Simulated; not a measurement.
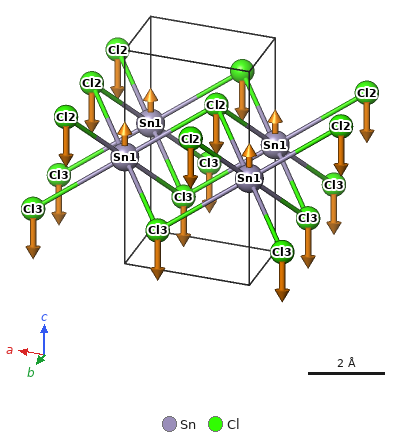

One vibrational mode of crystalline SnCl2 (a generated structure) at the zone centre. The orange arrows are the displacements of the atoms (eigenvector over the root of the mass), of arbitrary overall length and sign. The picture is a ball-and-stick view of the cell of the calculation, seen from a free direction.

The calculation used DFT PBE+D3(BJ), scalar-relativistic, plane waves, PAW.

Input
```yaml
crystal:
  lattice:
    - [4.2506305933, 0.0, 0.0]
    - [-2.1253152966, 3.6811540759, 0.0]
    - [0.0, 0.0, 5.7746832666]
  atoms:
    - { symbol: Sn, position: [0.0, 0.0, 0.5] }
    - { symbol: Cl, position: [0.3333333333, 0.6666666667, 0.7583236501] }
    - { symbol: Cl, position: [0.6666666667, 0.3333333333, 0.2416763499] }
basis:
  ecutwfc: 420
kpoints:
  mp_grid: { grid: [10, 10, 6] }
hamiltonian:
  xc: pbe
  dispersion: d3bj
scf:
  occupations: { method: fixed }
output:
  eigenvalues: true
phonons:
  method: dfpt
  dielectric: true
  rigid_motions: translations
  eigenvectors: true
  qmesh: [2, 2, 1]
  temperatures: { t_max: 1000, t_step: 100 }
  qpath:
    path:
      - [[0.0, 0.0, 0.0], [0.5, 0.0, 0.0], [0.33333333, 0.33333333, 0.0], [0.0, 0.0, 0.0], [0.0, 0.0, 0.5], [0.5, 0.0, 0.5], [0.33333333, 0.33333333, 0.5], [0.0, 0.0, 0.5]]
      - [[0.5, 0.0, 0.5], [0.5, 0.0, 0.0]]
      - [[0.33333333, 0.33333333, 0.5], [0.33333333, 0.33333333, 0.0]]
    npoints: 8
```

Run as
```bash
dft run input.yaml --threads 1 --pin off --max-ram 2048MiB --backend cpu --events-out ev --progress --plain --runs-dir out
```

Frequencies are those without the non-analytic (LO–TO) term.

What mode is this, and where does it lie in the spectrum?

This is the A₂u mode at 5.16 THz, optical level 3 of 4, counted from below, infrared-active by symmetry. The Cl sublattice moves against the Sn sublattice, along c; the kinetic energy is shared as Cl 63 %, Sn 37 %. Its infrared intensity is 1.5 (D/Å)²/amu.

The PBE+D3(BJ) phonon run behind this took 8.6 min of wall time on one thread of Intel Xeon Platinum 8259CL (Skylake/Cascade Lake), with a peak memory of 1.4 GiB. The host was shared, so the time is rough. The program was a development build.
